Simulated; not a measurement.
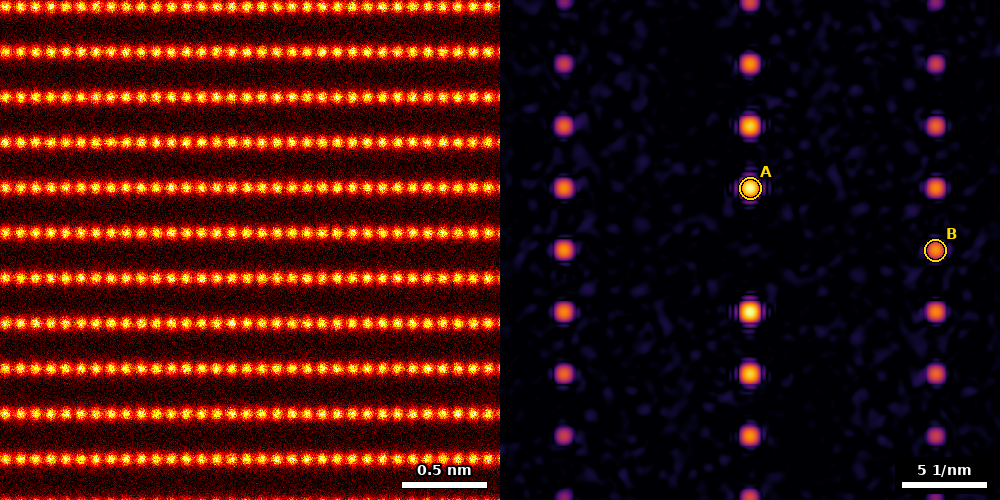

HAADF-like image of a crystal. The image is simulated as a sum over atoms of Z^1.6, blurred by a 0.54 Å probe (no channelling). The probe carries 25 % of its weight in a tail 2.5 times as wide. The display is stretched by a gamma of 0.8; percentages refer to the linear signal. Shot noise was added.

The right panel is the modulus of the image's Fourier transform on a logarithmic scale.

Question: Which lattice spacings do the marked spots stand for, and what angle do A and B enclose?

Answer: A: 2.7 Å, B: 0.9 Å; A and B enclose about 90°.

The crystal is Ba (Fd-3m, No. 227) along [221]; the spots are (-2 2 0) and (2 2 -8). Structure used: the end point of a relaxation with DFT PBE, scalar-relativistic, plane waves, PAW; the starting structure was generated, so it need not be a known form of this composition.

Timing: the PBE cell relaxation behind this (2 atoms in its input) took 15 s of wall time on one thread (processor not recorded). The program was a development build.
